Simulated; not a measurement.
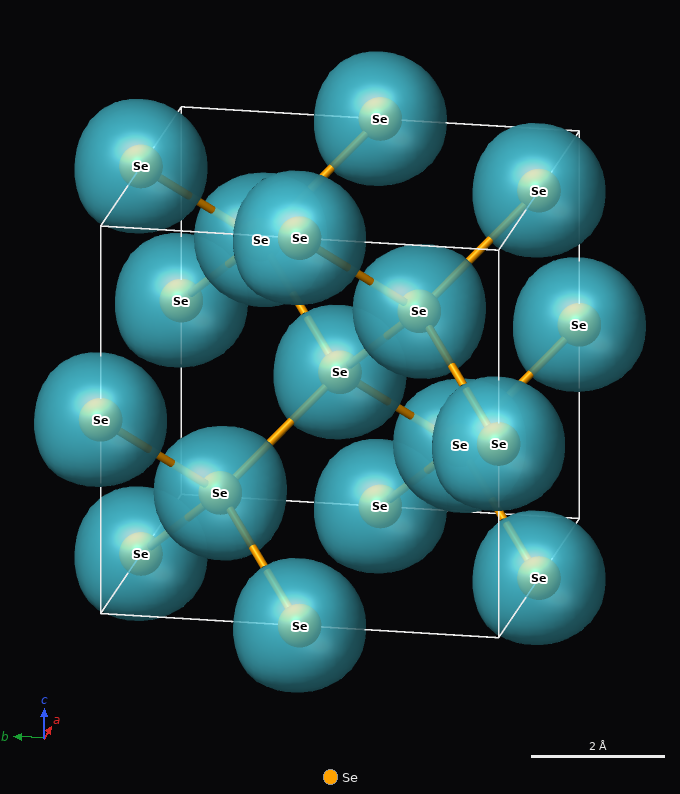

Se. Isosurface of the valence pseudo-density at 0.5 e/Å³ (cyan), seen at an oblique angle. Sticks mark near contacts.

Space group Fd-3m; set up as Se, diamond; a generated structure, not necessarily the stable one; changed on purpose from its base cell (volume × 0.88); computed pressure about 6 GPa in this cell.

Method: DFT, revPBE, plane waves (420 eV) with PAW, scalar-relativistic.

Core electrons are frozen (PAW), and the valence fields are smoothed inside the atomic spheres.

Q: How is the density connected at this value?

A: At this value the density breaks into separate islands; it holds about 80 % of the electrons treated as valence. It bridges none of the near contacts. It is pinched off along the shortest Se–Se (2.65 Å) contacts. On the grid the lowest density along these lines, outside the cores, is 0.39 e/Å³ (Se–Se, 2.65 Å).

Time and hardware: the revPBE equation of state behind this (2 atoms in its input) took 3.1 s of wall time on 2 threads (processor not recorded). The program was a development build.
